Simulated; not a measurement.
**MnSi6: density, localisation and related maps**

The calculation's input:

```
crystal:
  lattice:
    - [6.0137447744, 0.0, 0.0]
    - [0.0, 6.0137447744, 0.0]
    - [0.0, 0.0, 6.0137447744]
  atoms:
    - { symbol: Mn, position: [0.0, 0.0, 0.0], spin: 5.5 }
    - { symbol: Si, position: [0.2102677242, 0.5, 0.5] }
    - { symbol: Si, position: [0.5, 0.2102677242, 0.5] }
    - { symbol: Si, position: [0.7897322758, 0.5, 0.5] }
    - { symbol: Si, position: [0.5, 0.7897322758, 0.5] }
    - { symbol: Si, position: [0.5, 0.5, 0.2102677242] }
    - { symbol: Si, position: [0.5, 0.5, 0.7897322758] }
basis:
  ecutwfc: 420
kpoints:
  mp_grid: { grid: [6, 6, 6] }
  band_path:
    path:
      - [[0.0, 0.0, 0.0], [0.0, 0.5, 0.0], [0.5, 0.5, 0.0], [0.0, 0.0, 0.0], [0.5, 0.5, 0.5], [0.0, 0.5, 0.0]]
      - [[0.5, 0.5, 0.5], [0.5, 0.5, 0.0]]
    npoints: 14
hamiltonian:
  xc: pbe
scf:
  occupations: { method: gaussian, width: 0.1 }
  n_extra_bands: 17
output:
  forces: true
  stress: true
  eigenvalues: true
  populations: true
  dos: { projected: true, de: 0.02, nscf_kmesh: { grid: [8, 8, 8] } }
  bader: true
  write_density: true
  write_potential: true
  elf: true
  volumetric_format: npy
magnetization:
  spin_polarized: true
checkpoint:
  read: start.run
  write: ck
  compress: false
  write_wavefunctions: false
  write_every: 100000
```

Launched as:

```sh
dft run input.yaml --threads 1 --pin off --max-ram 2560MiB --backend cpu --events-out ev --progress --plain --runs-dir out
```

Below, planes, directions and counts refer to the conventional cell (a = 6.01 Å, b = 6.01 Å, c = 6.01 Å, α = 90.00°, β = 90.00°, γ = 90.00°).

Space group Pm-3m; a structure generated by program, which may or may not match a known phase; spin-polarised.

Theory: DFT PBE, scalar-relativistic, plane waves, PAW.

Core electrons are frozen (PAW), and the valence fields are smoothed inside the atomic spheres.

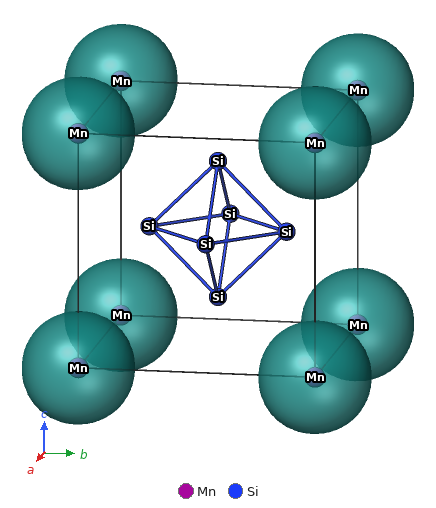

Figure 1. Isosurface of the magnetisation density (up minus down) at +0.03 e/Å³ (teal), seen slightly off an axis. Sticks mark near contacts.

### Describe the spin distribution.

The largest spin moments sit on Mn: +5.0 μB in one cell of 7 atoms: parallel main moments, as they must be, since the calculation's own cell holds one magnetic site. The cell of the calculation (7 atoms) carries 4.5 μB of net spin moment.

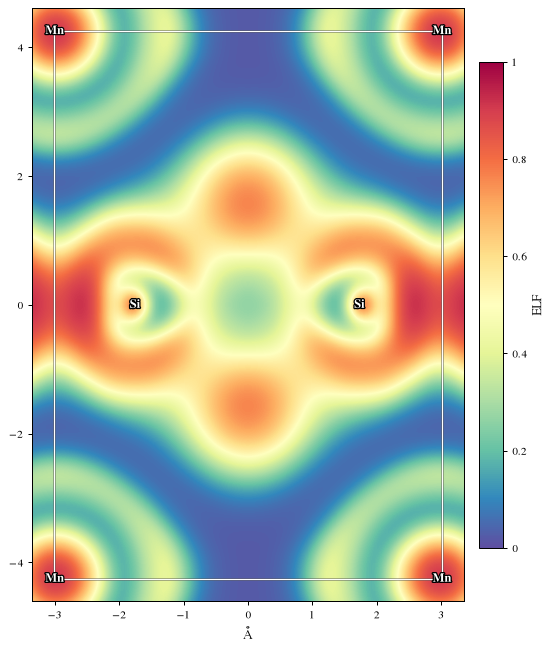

Figure 2. ELF on the (011) plane of the conventional cell.

### Read the bonding off the picture.

- The section cuts through Mn and Si sites.
- Mn–Si (4.44 Å): the ELF is about 0.05 at the midpoint: no localised pair shows between them.
- The features right at Mn lie inside the PAW spheres, where the map follows smoothed inner orbitals and isn't to be read closely.

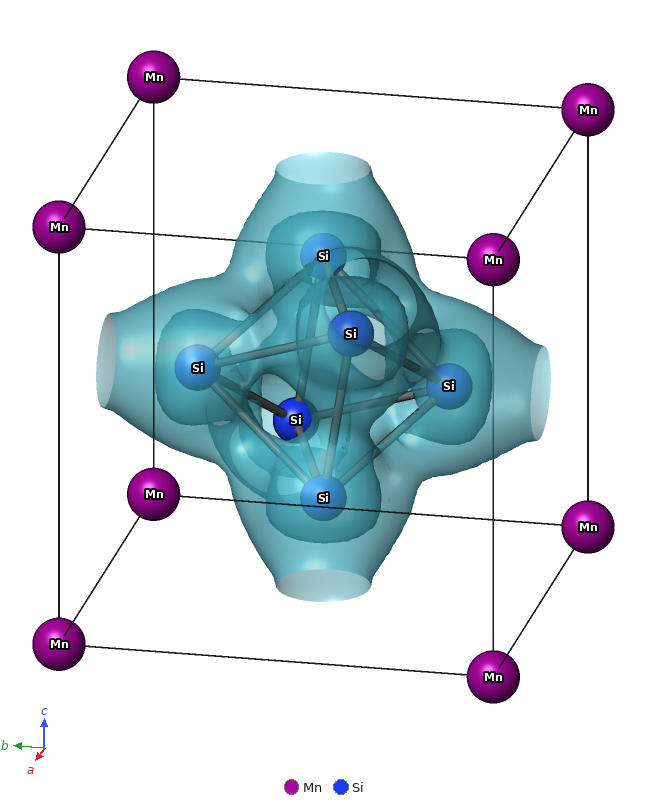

Figure 3. Isosurface of the ELF at 0.7 (cyan), seen at an oblique angle. Only the valence region is drawn (cores and ρ < 0.01 e/Å³ removed). Sticks mark near contacts.

### What do the ELF domains correspond to?

The surface consists of one network that runs through the whole crystal, counted in one cell of 7 atoms. Regions shared between cells count once.


Si–Si (2.46 Å): the ELF peaks at about 0.70 between the atoms.

### Does the calculation make it a metal, or give it a gap?

It is gapless in this calculation (a metal or semimetal).

### What Bader charges does the calculation give?

Electrons move from Mn towards Si. Bader charges: Mn +0.15 and Si −0.02 e.

The run behind this (7 atoms in its input, 3 SCF iterations) took 82 s (wall time) on one thread of Intel Xeon Platinum 8488C (Sapphire Rapids), with a peak memory of 0.92 GiB. The host was shared, and the program was a development build.
